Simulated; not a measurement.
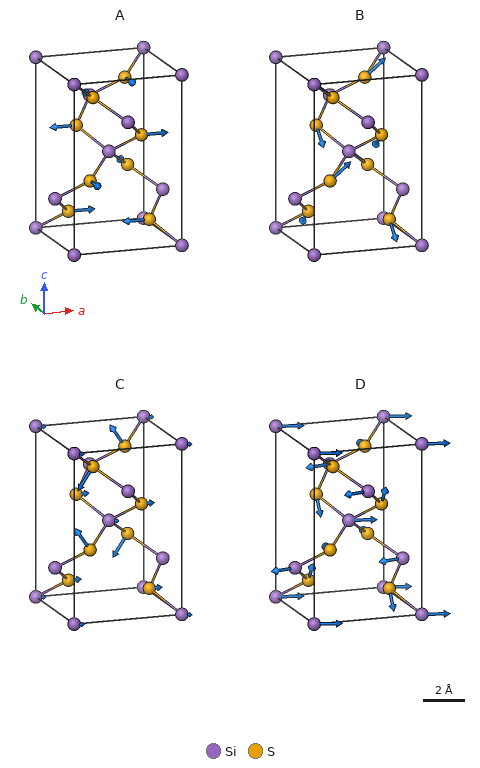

Four optical modes of a crystal of SiS2 (a generated structure) at the zone centre, in no order (one member of each degenerate set). Displacements are drawn as blue arrows; their common scale and sign are arbitrary. Style: ball-and-stick. Shown: the conventional cell (2 times the calculation's cell), slightly off an axis. Lengths and directions refer to the drawn axes.

Computed with DFT PBE, scalar-relativistic, plane waves, PAW. (plane-wave cutoff 420 eV; k-point mesh 6 × 6 × 6; occupations fixed; no spin polarisation)

Frequencies are those without the non-analytic (LO–TO) term.

**Rank the modes by frequency, softest first.**

C (111 cm⁻¹), D (232 cm⁻¹), A (298 cm⁻¹), B (395 cm⁻¹). C, E: The S–Si bond lengths don't change to first order, so for these it is a bending, tilting or sliding motion; the kinetic energy is shared as S 96 %, Si 4 %. D, E: It mainly bends the S–Si bonds; the kinetic energy is shared as S 57 %, Si 43 %. A, A₁: The Si atoms stay at rest; atoms of one kind move against one another, with no net shift of their sublattice. B, A₂: The Si atoms stay at rest; atoms of one kind move against one another, with no net shift of their sublattice; of the bonds it mainly stretches S–Si, some lengthening while others shorten.

The PBE phonon run behind this took 13 min of wall time on one thread of Arm Neoverse V2, with a peak memory of 1.6 GiB. The command was `dft run input.yaml --threads 1 --pin off --max-ram 2560MiB --backend cpu --events-out ev --progress --plain --runs-dir out`. The host was shared, so the time is rough. The program was a development build.
